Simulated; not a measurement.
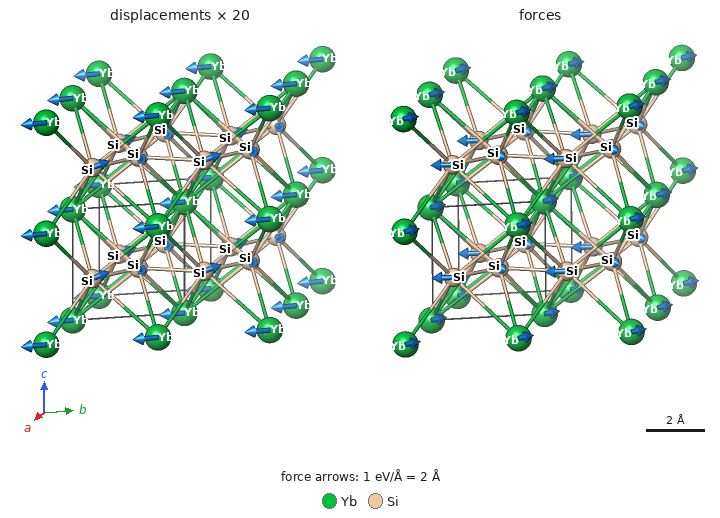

Left: a crystal of YbSi2 (built on the AlB2 type), with blue arrows for the displacements applied to it (without the part that the change of the cell carries along). Right: the displaced structure with the computed forces. Besides, the cell is strained by +2.4 % along [1 2 −2], +0.7 % roughly along [1 1 1], −0.1 % along [3 −1 −1] (volume +3.0 %). The picture is a ball-and-stick view of the cell of the calculation, repeated 2 × 2 × 2 with one cell outlined, seen slightly off an axis.

Level of theory: DFT PBE, scalar-relativistic, plane waves, PAW. Set-up: plane-wave cutoff 420 eV; k-point mesh 10 × 10 × 8; occupations gaussian; smearing width 0.05 eV; no spin polarisation.

Question: How do the forces relate to the distortion?

Answer: Atoms are displaced by up to 0.05 Å (root mean square over those that move 0.04 Å) relative to the cell: Yb 0.05 Å along −b. No relaxation follows. The energy rises by 8.9 meV per atom. The pressure goes from 0.0 to −1.6 GPa. The principal stresses (compression positive) are −0.9 GPa along [1 −2 −3], −1.2 GPa along [3 1 1], −2.7 GPa along [1 3 −2]. The largest force is 0.39 eV/Å, on a Si atom. The forces mostly point back along the displacements (cosine −0.81). Both are metals. Some distances before and after: Si–Yb 3.054 → 3.013 to 3.171 Å, Si–Si 2.336 → 2.332 to 2.389 Å. The space group (tolerance 0.01 Å) goes from P6/mmm (No. 191) to P1 (No. 1).

Limits of the set-up: 4f states are treated without a Hubbard U.

Wall-clock times with 3 atoms in the input: PBE cell relaxation, 20 s; PBE single point, 24 s. They ran on 2 threads of Arm Neoverse V2. Launch command: `dft run input.yaml --threads 2 --pin off --max-ram 2662MiB --backend cpu --events-out ev --progress --plain --runs-dir out`. This isn't a like-for-like benchmark. The hosts were shared, and the program was a development build.
